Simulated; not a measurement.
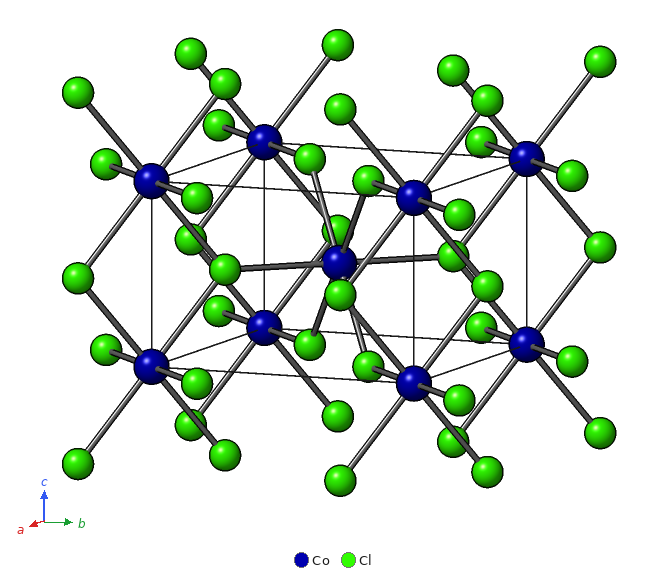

A ball-and-stick picture of a crystal structure, seen slightly off an axis. The lines enclose the simulation cell; boundary atoms appear with their images. Some atoms of the next cells are drawn as well.

```yaml
crystal:
  lattice:
    - [5.67892, 0.00000, 0.00000]
    - [0.00000, 5.67892, 0.00000]
    - [0.00000, 0.00000, 3.73305]
  atoms:
    - { symbol: Co, position: [0.00000, 0.00000, 0.00000] }
    - { symbol: Co, position: [0.50000, 0.50000, 0.50000] }
    - { symbol: Cl, position: [0.30400, 0.30400, 0.00000] }
    - { symbol: Cl, position: [0.69600, 0.69600, 0.00000] }
    - { symbol: Cl, position: [0.80400, 0.19600, 0.50000] }
    - { symbol: Cl, position: [0.19600, 0.80400, 0.50000] }
```

Calculation details: DFT, PAW plane waves, r2SCAN+U; a basis cut at 500 eV, 4×4×6 k-mesh, Fermi-Dirac smearing of 0.1 eV, U_eff = 5.89 eV on Co d, collinear spins. The state is antiferromagnetic.

How are the electrons shared out in a Bader analysis?

Answer. Co +1.35 e; Cl -0.67 e. The transfer is large, as in an ionic solid.

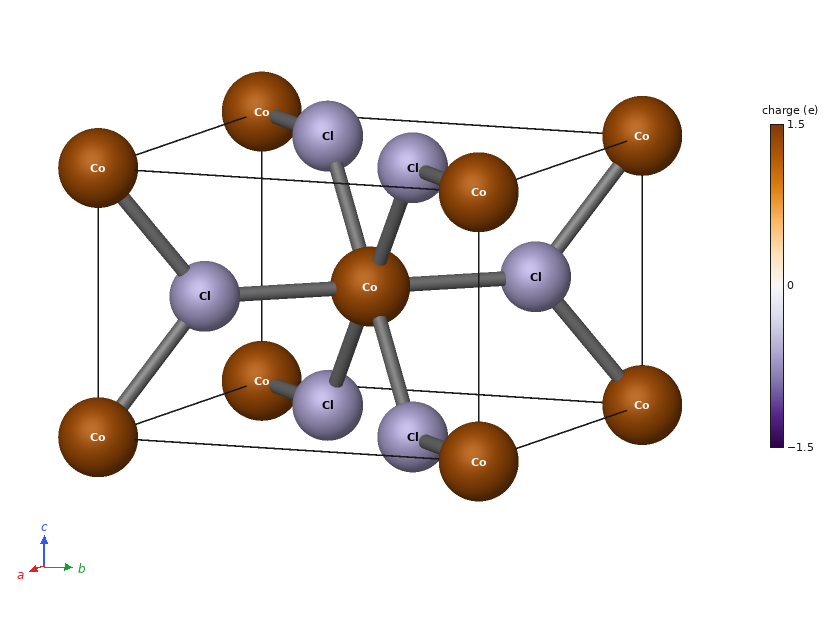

The atoms coloured by those charges.

Shown is a generated cell, made by putting these elements into a known structure type (the compound may or may not exist in this form), as it stood before any relaxation. It was run through an electronic-structure code as a DFT input.

Run time: the run behind this (6 atoms in its input) took 68 s of wall time on one thread (processor not recorded). The program was a development build.
